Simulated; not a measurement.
Input file:

```
crystal:
  lattice:
    - [0.0085482314, 2.8026988303, 2.8026988303]
    - [2.8026988303, 0.0085482314, 2.8026988303]
    - [2.8112470618, 2.8112470618, 1.0e-10]
  atoms:
    - { symbol: Na, position: [0.0, 0.0, 0.0] }
    - { symbol: Cl, position: [0.5, 0.5, 0.5] }
kpoints:
  mp_grid: { grid: [6, 6, 6] }
  band_path:
    path:
      - [0.0, 0.0, 0.0]
      - [0.5, 0.0, 0.5]
      - [0.625, 0.25, 0.625]
      - [0.375, 0.375, 0.75]
      - [0.5, 0.5, 0.5]
      - [0.5, 0.25, 0.75]
    npoints: 1
hamiltonian:
  xc: hse06
scf:
  occupations: { method: fixed }
  n_extra_bands: 4
output:
  forces: true
  stress: true
  eigenvalues: true
  write_density: true
  write_potential: true
  elf: true
  volumetric_format: npy
```

Command:

```sh
dft run input.yaml --threads 4 --pin off --max-ram 3686MiB --backend cpu --events-out ev --progress --plain --runs-dir out
```

Below, planes, directions and counts refer to the conventional cell (a = 3.95 Å, b = 3.98 Å, c = 5.61 Å, α = 90.00°, β = 90.00°, γ = 90.00°).

Space group Immm; started from the rocksalt prototype, which need not be the ambient phase; changed on purpose from its base cell (shear xy strain +0.6%).

These are results of DFT, HSE06, plane waves, PAW, not measurements.

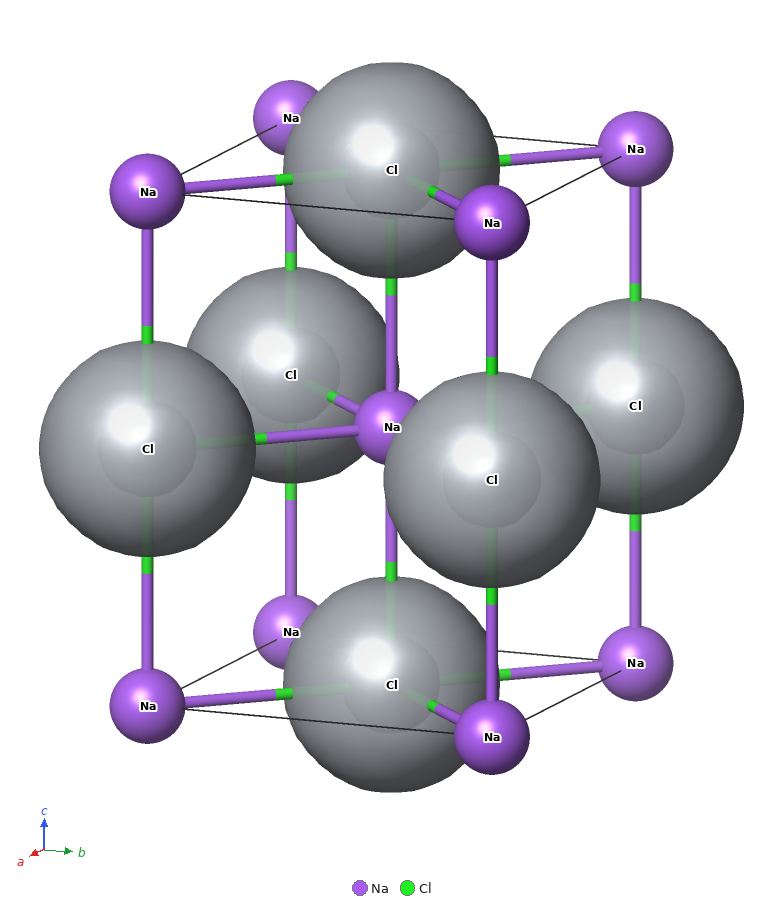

NaCl. Isosurface of the ELF at 0.8 (grey), seen slightly off an axis. Core shells and regions of very low density are left out. Sticks mark near contacts.

> What do the ELF domains correspond to?

At this value the surface marks out two regions wrapped around Cl (the valence shell of each), counted in one cell of 4 atoms. Regions shared between cells count once. Along the contacts the grid gives the following. Na–Cl (2.80 Å): the ELF peaks at about 0.90 in the valence shell of Cl, 0.8 Å from its nucleus, and falls to about 0 next to Na; a largely ionic contact.

Timing: the HSE06 single point behind this (2 atoms in its input) needed 26 s of wall time on 4 threads (processor not recorded). The program was a development build.
